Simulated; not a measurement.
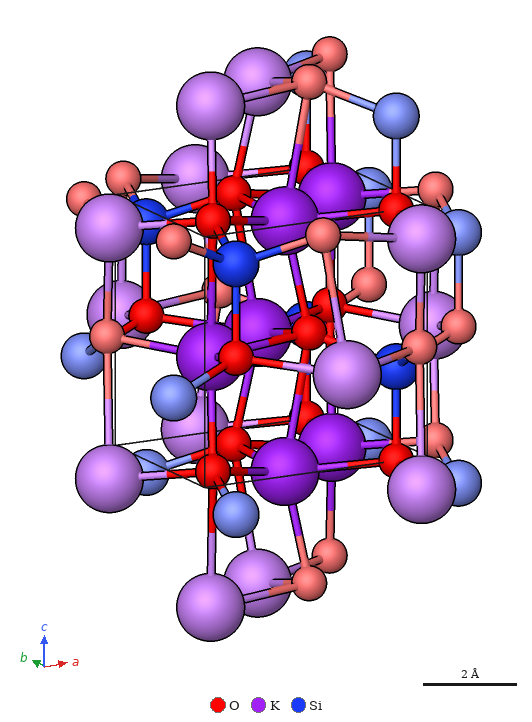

Crystal structure, ball-and-stick style, seen slightly off an axis. Lines trace the edges of the simulation cell. Neighbours across the faces are drawn wherever a bond reaches them, in fainter colours.

```
CELL_PARAMETERS angstrom
6.90015 0.00000 0.00000
3.45008 -6.02791 0.00000
0.00000 0.00000 -5.45568
ATOMIC_POSITIONS crystal
O 0.42100 0.72600 0.00000
O 0.57900 0.27400 0.50000
O 0.85300 0.72600 0.50000
O 0.14700 0.27400 0.00000
K 0.50300 0.66000 0.44500
K 0.49700 0.34000 0.94500
K 0.83700 0.66000 0.94500
K 0.16300 0.34000 0.44500
Si 0.14000 0.00000 0.87500
Si 0.86000 0.00000 0.37500
O 0.14000 0.00000 0.50000
O 0.86000 0.00000 0.00000
```

Electronic-structure method: unnamed code, DFT, PAW plane waves, r2SCAN. Parameters: plane waves to 500 eV, a 5×5×5 k-point grid, Fermi-Dirac smearing of 0.1 eV, no spin polarisation. The pressure of the cell is -14 GPa.

> State the Bader charges by element.

K +0.84 e; Si +2.47 e; O -1.43 to -1.36 e.

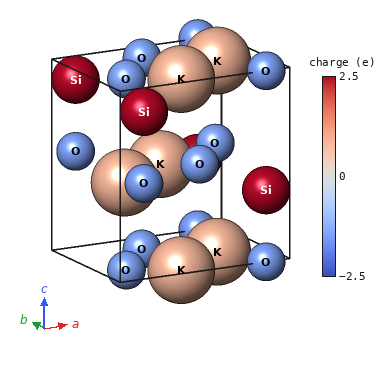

The atoms coloured by those charges.

Note that this is a generated cell, made by putting these elements into a known structure type (the compound may or may not exist in this form), and that it hasn't been relaxed. It was run through an electronic-structure code as a DFT input.

At this level of theory the cell isn't at rest (stretched, at -14 GPa and force components up to 4.6 eV/Å), so its distances can differ from those at equilibrium, the more so the softer the solid.

Run time: the run behind this (12 atoms in its input) took 2.2 min on one thread of Intel Xeon 6975P-C (Granite Rapids), with a peak memory of 1.3 GiB. Command: `dft run input.yaml --threads 1 --pin off --max-ram 2560MiB --backend cpu --events-out ev --progress --plain --runs-dir out`. The host was shared with other jobs. The program was a development build.
